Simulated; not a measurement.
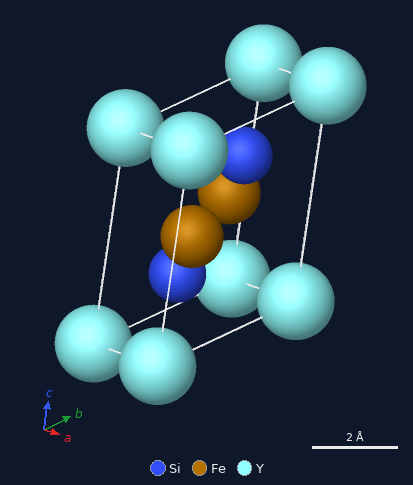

An orthographic spheres-only view of the structure, slightly off an axis. The edges of the simulation cell are marked.

```xyz
5
Lattice="0.0000 3.8088 0.0000 3.8088 0.0000 0.0000 1.9044 1.9044 -5.0890" Properties=species:S:1:pos:R:3 pbc="T T T"
Si    1.9044    1.9044   -1.2723
Si    3.8088    3.8088   -3.8168
Fe    1.9044    3.8088   -2.5445
Fe    3.8088    1.9044   -2.5445
Y     0.0000    0.0000    0.0000
```

The numbers come from DFT, PAW plane waves, PBEsol, using a kinetic-energy cutoff of 420 eV, a 7×7×7 sampling of the Brillouin zone, Gaussian smearing of 0.016 eV, no spin polarisation (a spin-restricted run, not always the ground state).

What does a Bader analysis give?

Y +1.57 e; Fe -0.37 e; Si -0.42 e.

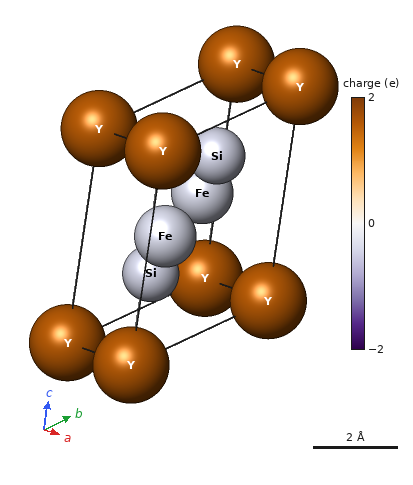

The atoms coloured by those charges.

About the cell: it is a generated cell, made by putting these elements into a known structure type (the compound may or may not exist in this form), and it is unrelaxed. The program was used for an electronic-structure calculation on it.

At this level of theory the cell isn't at rest (stretched, at -4 GPa and force components up to 0.8 eV/Å), so its distances can differ from those at equilibrium, the more so the softer the solid.

Run time: the run behind this (5 atoms in its input) took 54 s of wall time on one thread (processor not recorded). The program was a development build.
